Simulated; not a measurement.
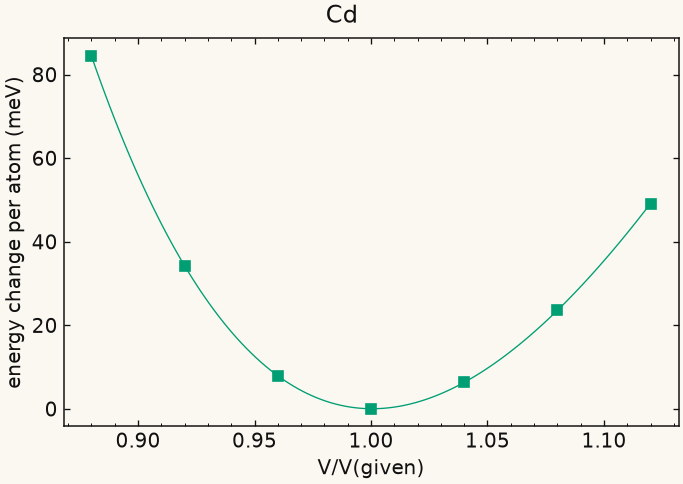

The figure shows the energy change per atom against V/V(given) for Cd, space group Fm-3m (No. 225).

Starting cell:
```
CELL_PARAMETERS angstrom
0.00000 2.15289 2.15289
2.15289 0.00000 2.15289
2.15289 2.15289 0.00000
ATOMIC_POSITIONS crystal
Cd 0.00000 0.00000 0.00000
```

Method: plane-wave DFT, scalar-relativistic PAW made under PBE with cores redone for the functional, no dispersion; the given relaxed cell is scaled uniformly, energy at zero smearing counts from the unscaled cell, pressure at the given Fermi-Dirac smearing is positive in compression. Level: LDA, no spin polarisation.

```csv
setting,value
wave cutoff,420 eV
smearing width,0.1 eV
k mesh,14×14×14
```

V(given) is 19.96 Å³/atom.

From this curve and the settings, what does the calculation give for the pressure at the same points?

The pressure falls from 12.84 GPa at V/V(given) 0.88 to −5.76 GPa at 1.12, and changes sign near 1.00.

```tsv
V/V(given)	pressure (GPa)
0.88	12.84
0.92	7.42
0.96	3.24
1.00	0.01
1.04	-2.46
1.08	-4.34
1.12	-5.76
```

Timing: 7 timed runs behind this took 0.78 to 1.2 s of wall time each (median 0.95 s), on 2 threads (processor not recorded). The program was a development build.
